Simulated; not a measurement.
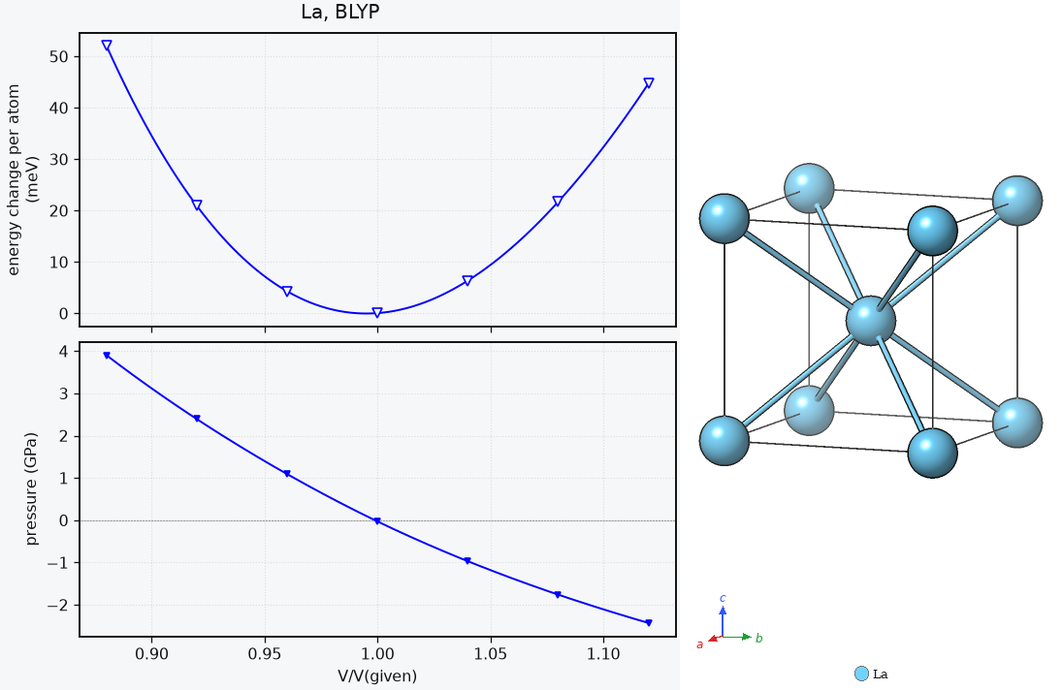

The figure shows the energy change per atom and pressure against V/V(given) for La, space group Im-3m (No. 229). The conventional cell is drawn beside the plot.

Starting cell:
```xyz
1
Lattice="-2.1669 2.1669 2.1669 2.1669 -2.1669 2.1669 2.1669 2.1669 -2.1669" Properties=species:S:1:pos:R:3 pbc="T T T"
La    0.0000    0.0000    0.0000
```

How it was computed, with an electronic-structure code: plane-wave DFT, scalar-relativistic PAW made under PBE with cores redone for the functional, no dispersion; the given relaxed cell is scaled uniformly, energy at zero smearing counts from the unscaled cell, pressure at the given Fermi-Dirac smearing is positive in compression. Level: BLYP, no spin polarisation.

wave cutoff 420 eV; smearing width 0.1 eV; k mesh 12×12×12.

V(given) is 40.70 Å³/atom.

How stiff is the solid, and where is its volume at rest?

A third-order Birch–Murnaghan fit gives V0 = 40.49 Å³/atom, B0 = 26.3 GPa.

Read off the course of the pressure.

It falls from 3.90 GPa at V/V(given) 0.88 to −2.43 GPa at 1.12, and changes sign near 1.00.

Cost: 7 timed runs behind this (BLYP equation of state) took 1 to 1.2 s of wall time each (median 1.2 s), on 2 threads (processor not recorded). The program was a development build.
